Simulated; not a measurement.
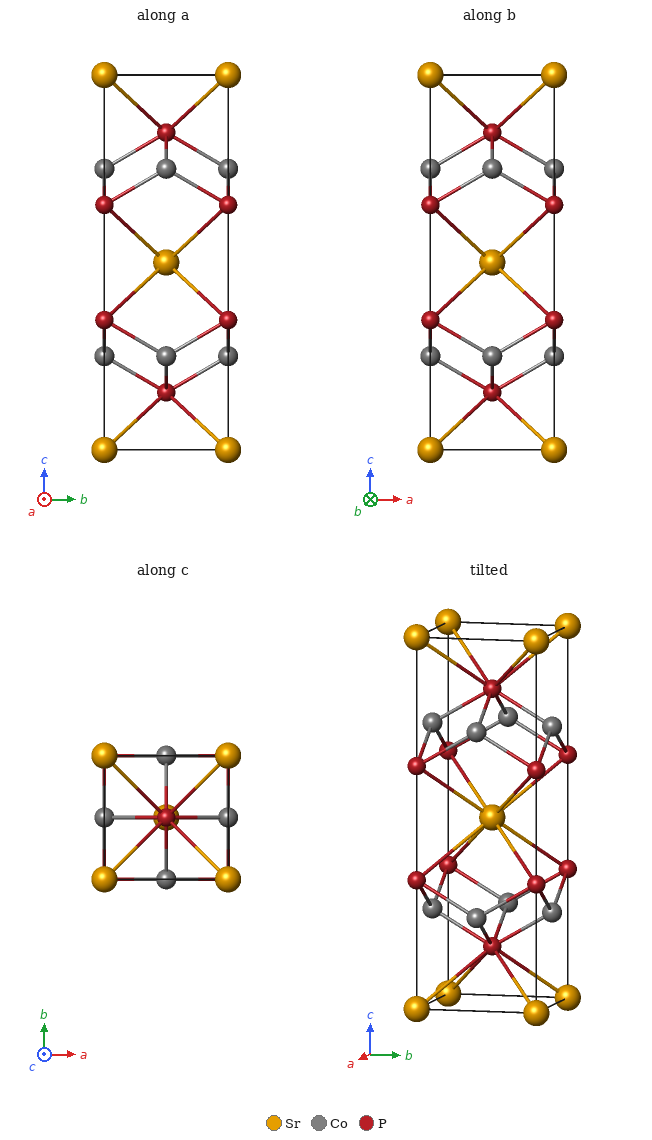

Ball-and-stick drawing of the structure, looking along the a axis, along the b axis, along the c axis and slightly off an axis. The frame is the conventional unit cell; atoms at its boundary are shown with their periodic copies.

Lattice parameters: a = 3.786 Å, b = 3.786 Å, c = 11.477 Å, α = 90.00°, β = 90.00°, γ = 90.00°.

Convert the drawing into a table of Wyckoff sites, with free fractional coordinates to two decimals.

Answer. Space group I4/mmm (No. 139).
```json
{"atom": "Sr", "site": "2a", "x": "0.00", "y": "0.00", "z": "0.00"}
{"atom": "Co", "site": "4d", "x": "0.00", "y": "0.50", "z": "0.25"}
{"atom": "P", "site": "4e", "x": "0.00", "y": "0.00", "z": "0.35"}
```

Its origin is a structure type known for this compound. Earlier steps of the study, as a rule a relaxation of our own, may have changed the cell and positions, so they can lie some per cent off the listed ones. It was run through an electronic-structure code as a DFT input.

Time and hardware: the r2SCAN single point behind this (5 atoms in its input) took 15 s of wall time on 4 threads of Arm Neoverse V1, with a peak memory of 0.75 GiB. The host was shared, so the time is rough. The program was a development build.
